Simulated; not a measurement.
PaO2

Input

```
crystal:
  lattice:
    - [0.0, 2.7010810486, 2.7010810486]
    - [2.7010810486, 0.0, 2.7010810486]
    - [2.7010810486, 2.7010810486, 0.0]
  atoms:
    - { symbol: Pa, position: [0.0, 0.0, 0.0], spin: 0.05 }
    - { symbol: O, position: [0.2722133283, 0.2722133283, 0.2277866717] }
    - { symbol: O, position: [0.75, 0.75, 0.75] }
basis:
  ecutwfc: 420
  ecutrho_ratio: 4
kpoints:
  mp_grid: { grid: [10, 10, 10] }
hamiltonian:
  xc: lda
scf:
  occupations: { method: gaussian, width: 0.05 }
  lower_state_search: "off"
output:
  forces: true
  stress: true
  eigenvalues: true
  populations: true
  write_density: true
  write_potential: true
  elf: true
  volumetric_format: npy
magnetization:
  spin_polarized: true
checkpoint:
  read: start.run
  write: ck
  compress: false
  write_wavefunctions: false
  write_every: 100000
```

Launched as:

```sh
dft run input.yaml --threads 4 --pin off --max-ram 4096MiB --backend cpu --events-out ev --progress --plain --runs-dir out
```

Below, planes, directions and counts refer to the conventional cell (a = 3.82 Å, b = 3.82 Å, c = 5.40 Å, α = 90.00°, β = 90.00°, γ = 90.00°).

Space group Imm2; started from the fluorite prototype; changed on purpose from its base cell (atom 2 (O) moved 0.12 A along z); not relaxed (largest force 0.9 eV/Å); computed pressure about −5 GPa in this cell; the program warned that a starting moment wasn't kept; spin-polarised, but the moments vanished.

These are results of DFT LDA, scalar-relativistic, plane waves, PAW, not measurements.

The density is the valence pseudo-density of a PAW calculation; it isn't the true density close to the nuclei.

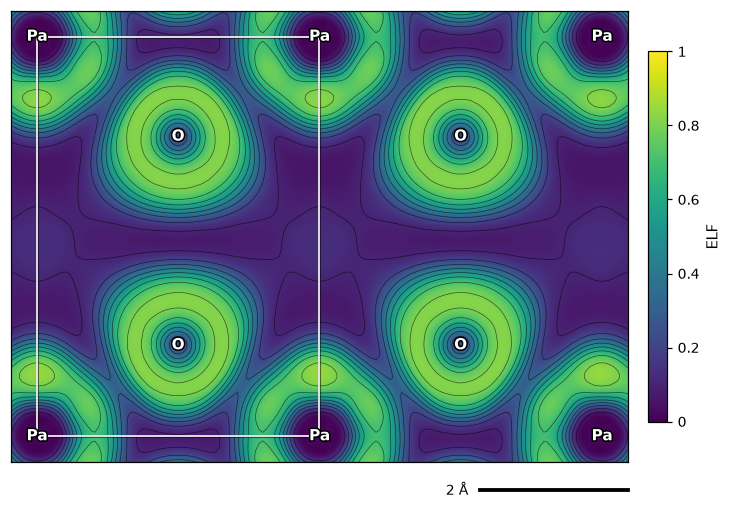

Figure 1. ELF on the (100) plane of the conventional cell.

Q: Interpret the plot.

A:
- The plane passes through Pa and O nuclei.
- Pa–O (2.27 Å): the ELF peaks at about 0.80 in the valence shell of O, 0.6 Å from its nucleus, and drops to about 0.30 between the two atoms.
- Pa–O (2.34 Å): the ELF is about 0.35 at the midpoint (no localised pair shows between them).
- The features right at Pa lie inside the PAW spheres, where the map follows smoothed inner orbitals and isn't to be read closely.

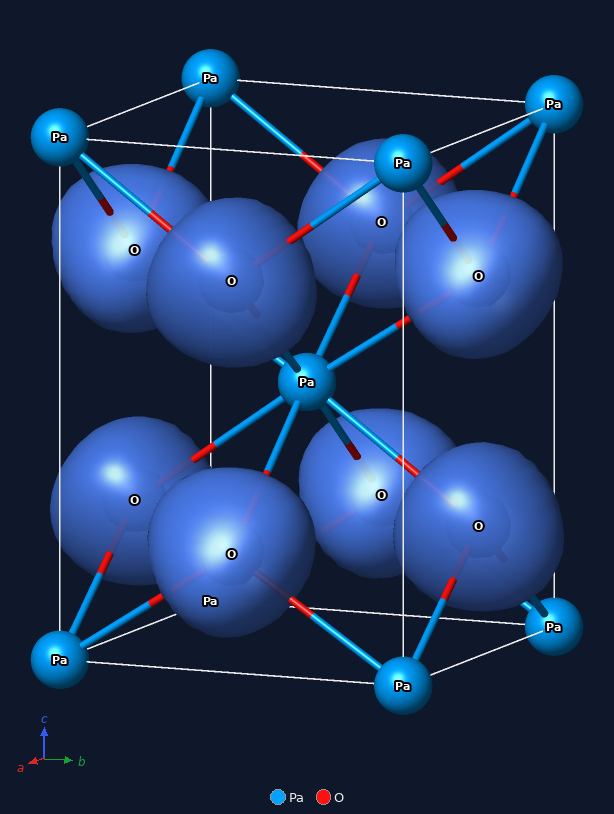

Figure 2. Isosurface of the electron localisation function at 0.65 (blue), seen slightly off an axis. Core shells and regions of very low density are left out. Sticks mark near contacts.

Q: Identify the bonds, lone pairs and shells in this picture.

A: The ELF exceeds this value in four regions wrapped around O (the valence shell of each), counted in one cell of 6 atoms. Regions shared between cells count once.

Q: Metal or insulator at this level of theory?

A: It has no gap at the Fermi level in this calculation; for some compounds with open d or f shells that is a failure of the functional, or of the magnetic order tried, and not a property.

Cost: the LDA single point behind this (3 atoms in its input) needed 11 s on 4 threads (processor not recorded). The program was a development build.
